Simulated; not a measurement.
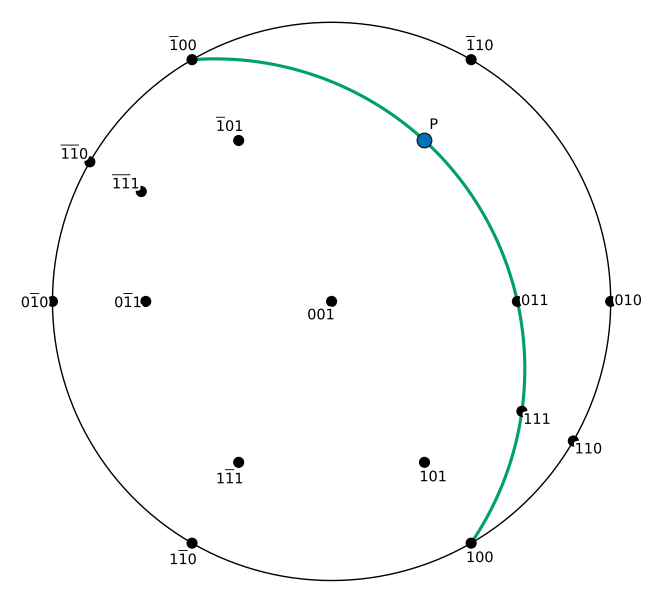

Stereographic projection of plane normals (upper hemisphere) centred on (0 0 1). Crystal: V, the end point of a relaxation with DFT PBE, scalar-relativistic, plane waves, PAW; the starting structure was generated, so it need not be a known form of this composition. The drawing is computed from the coordinates (standard cell, symmetry found to 0.002 Å).

a = 2.847 Å, b = 2.847 Å, c = 5.896 Å, α = 90.00°, β = 90.00°, γ = 120.00°.

Q: Index the pole marked P.

A: P is (−1 1 1), in four indices (−1 1 0 1), 67.3° from the centre.

Q: Which zone does the coloured great circle trace?

A: The zone [0 1 −1]: its poles satisfy k − l = 0.

Q: What is the angle between the normals of (1 −1 1) and (−1 1 1), and what are their d_hkl = 1/|g|?

A: 134.6°; d = 2.275 Å and 2.275 Å.

The PBE cell relaxation behind this needed 59 s of wall time on one thread (processor not recorded). The program was a development build.
